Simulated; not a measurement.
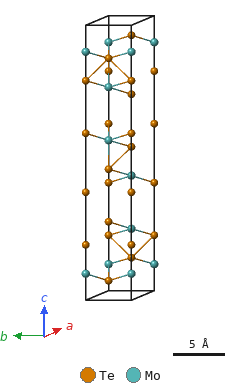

Crystalline Te2Mo (built on the Na2O-166 type type), before the relaxation. The picture is a ball-and-stick view of the conventional cell (3 times the calculation's cell), seen from a free direction. Lengths and directions refer to the drawn axes.

Computed with DFT, PBEsol, plane waves, PAW.

Input file:
```yaml
crystal:
  lattice:
    - [2.24137082, 1.29405605, 9.26750598]
    - [-2.24137082, 1.29405605, 9.26750598]
    - [0.0, -2.58811209, 9.26750598]
  atoms:
    - { symbol: Te, position: [0.607274, 0.607274, 0.607274] }
    - { symbol: Te, position: [0.798425, 0.798425, 0.798425] }
    - { symbol: Te, position: [0.201575, 0.201575, 0.201575] }
    - { symbol: Te, position: [0.392726, 0.392726, 0.392726] }
    - { symbol: Mo, position: [0.096524, 0.096524, 0.096524] }
    - { symbol: Mo, position: [0.903476, 0.903476, 0.903476] }
kpoints:
  mp_grid: { grid: [6, 6, 6] }
hamiltonian:
  xc: pbesol
scf:
  occupations: { method: fermi_dirac, width: 0.03 }
relax:
  f_tol: 0.01
  cell: {}
  max_steps: 120
```

Command:
```bash
dft run input.yaml --threads 2 --pin off --max-ram 20275MiB --backend cpu --events-out ev --progress --plain --runs-dir out
```

### What does the optimiser find from here?

The largest moves relative to the cell, 0.36 Å, are those of Te1 and Te4. Te1 goes along +c. Largest moves by element: Te 0.36 Å, Mo 0.13 Å. The volume changes by −5.9 %, with a 4.483 → 4.393 Å (−2.0 %), b 4.483 → 4.392 Å (−2.0 %), c 27.803 → 27.247 Å (−2.0 %). Near-neighbour distances that change, for instance: Te1–Te4 4.196 → 3.570 Å, Te2–Mo6 2.921 → 2.758 Å, Te1–Mo6 2.786 → 2.949 Å, Te2–Mo5 2.767 → 2.660 Å. Among the angles between lasting bonds that change: Mo6–Te1–Mo6 107.1° → 96.3°. The space group stays R-3m (No. 166). After 9 accepted moves (11 points after the start) the energy has fallen by 54.7 meV per atom. The largest force component goes from 0.77 to 0.00072 eV/Å. The pressure goes from −0.79 to 0.00 GPa. The line search rejected the trial step at point 1 of the run, counted from 0. At 1 point the geometry stayed and the basis and grid were re-selected for the new cell (energy shift of 0.3 meV per atom at most each time).

Final geometry:

```
Te Mo
1.0
     2.19625    1.26801    9.08239
    -2.19625    1.26801    9.08239
     0.00000   -2.53601    9.08239
Te Mo
4 2
Direct
  0.62056 0.62056 0.62056
  0.79745 0.79745 0.79745
  0.20255 0.20255 0.20255
  0.37944 0.37944 0.37944
  0.10133 0.10133 0.10133
  0.89867 0.89867 0.89867
```

The end point in the same view:

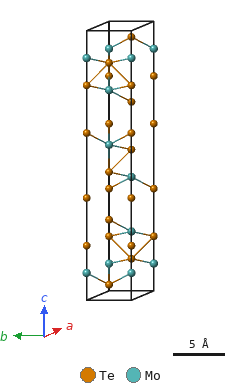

Cost: the PBEsol relaxation behind this (6 atoms in its input) took 54 s of wall time on 2 threads of AMD EPYC 7R13 (Zen 3), with a peak memory of 0.8 GiB. The host was shared, and the program was a development build.
